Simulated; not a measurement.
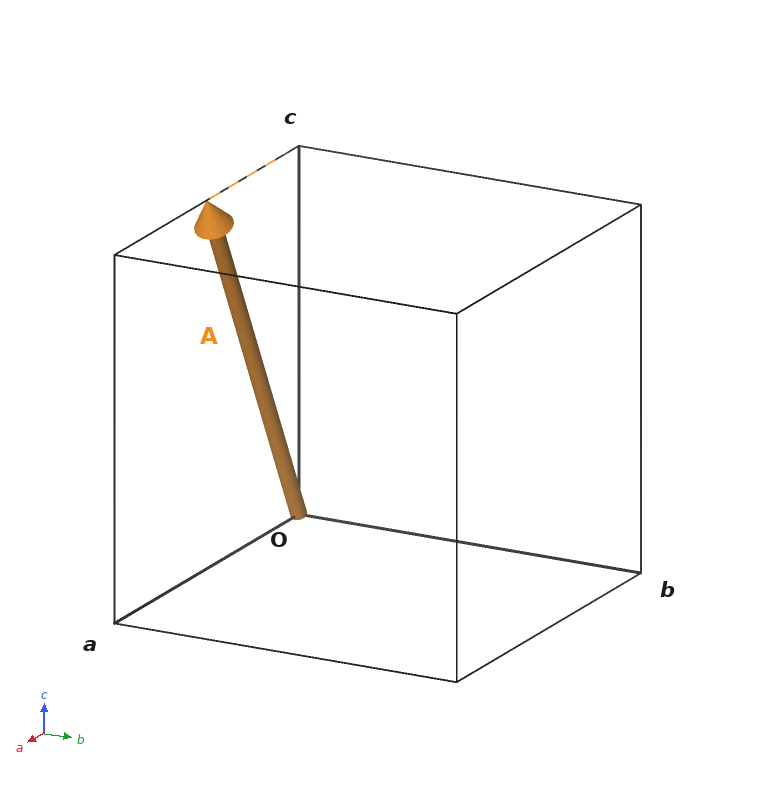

The arrow starts at a corner of the unit cell and ends on its surface; where a tip isn't a corner, dashed lines run from it parallel to the axes. Crystal: Rh, the geometry relaxed with DFT, BLYP, plane waves (420 eV) with PAW, scalar-relativistic; the starting structure was generated, so it need not be a known form of this composition. All values are computed from the atomic coordinates in the standard setting (tolerance 0.002 Å).

a = 2.584 Å, b = 2.584 Å, c = 2.584 Å, α = 90.00°, β = 90.00°, γ = 90.00°.

**Give [uvw] of the arrow.**

Arrow A runs from (0, 0, 0) to (1/2, 0, 1), so [1 0 2].

**How long is the vector ua + vb + wc?**

5.779 Å.

Run time: the BLYP relaxation behind this took 3.1 s on 2 threads (processor not recorded). The program was a development build.
